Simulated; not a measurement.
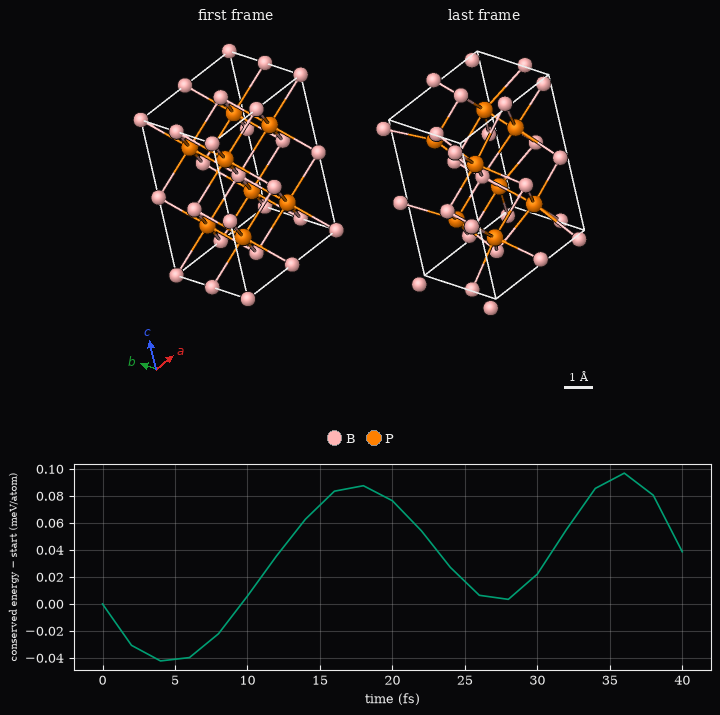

First-principles dynamics of a 16-atom cell of BP (built on the rocksalt type), 40 fs long. A ball-and-stick model of the reduced simulation cell, seen slightly off an axis. Bonds to atoms that aren't drawn are left out. Lengths and directions refer to the drawn axes.

The calculation used DFT, r2SCAN, plane waves, PAW. Settings: plane-wave cutoff 500 eV; k-point mesh 4 × 4 × 4; Fermi-Dirac smearing 0.052 eV; Nosé-Hoover thermostat (NVT); set temperature 600 K; time step 2 fs.

Input
```yaml
crystal:
  lattice:
    - [0.0, 4.3108489554, 4.3108489554]
    - [4.3108489554, 0.0, 4.3108489554]
    - [4.3108489554, 4.3108489554, 0.0]
  atoms:
    - { symbol: B, position: [0.0, 0.0, 0.0] }
    - { symbol: P, position: [0.25, 0.25, 0.25] }
    - { symbol: B, position: [0.0, 0.0, 0.5] }
    - { symbol: P, position: [0.25, 0.25, 0.75] }
    - { symbol: B, position: [0.0, 0.5, 0.0] }
    - { symbol: P, position: [0.25, 0.75, 0.25] }
    - { symbol: B, position: [0.0, 0.5, 0.5] }
    - { symbol: P, position: [0.25, 0.75, 0.75] }
    - { symbol: B, position: [0.5, 0.0, 0.0] }
    - { symbol: P, position: [0.75, 0.25, 0.25] }
    - { symbol: B, position: [0.5, 0.0, 0.5] }
    - { symbol: P, position: [0.75, 0.25, 0.75] }
    - { symbol: B, position: [0.5, 0.5, 0.0] }
    - { symbol: P, position: [0.75, 0.75, 0.25] }
    - { symbol: B, position: [0.5, 0.5, 0.5] }
    - { symbol: P, position: [0.75, 0.75, 0.75] }
kpoints:
  mp_grid: { grid: [4, 4, 4] }
hamiltonian:
  xc: r2scan
scf:
  occupations: { method: fermi_dirac, width: 0.052 }
md:
  ensemble: nvt_nose_hoover
  temperature: 600
  timestep: 2.0
  n_steps: 20
  initial_velocities: maxwell_boltzmann
  seed: 5513
```

Run as
```bash
dft run input.yaml --threads 4 --pin off --max-ram 3686MiB --backend cpu --events-out ev --progress --plain --runs-dir out
```

**Check the integration.**

The conserved quantity stays between −0.042 and 0.097 meV per atom of its start. A straight-line fit has a slope that amounts to +0.09 meV per atom over 40 fs (0.2 % of the mean kinetic energy), and the ripple about it is 0.3 % of the kinetic energy's fluctuation. With a drift under 2 % and a ripple under 7 %, the integration is accurate. The mean temperature in the second half is 466 K (standard deviation 90 K). The potential energy still changes at the end, so equilibrium isn't shown. The potential energy in the second half lies on average 17.2 meV per atom above the first frame.

The run took 5.6 min on 4 threads of Arm Neoverse N1 (shared host), peak memory 1.1 GiB.
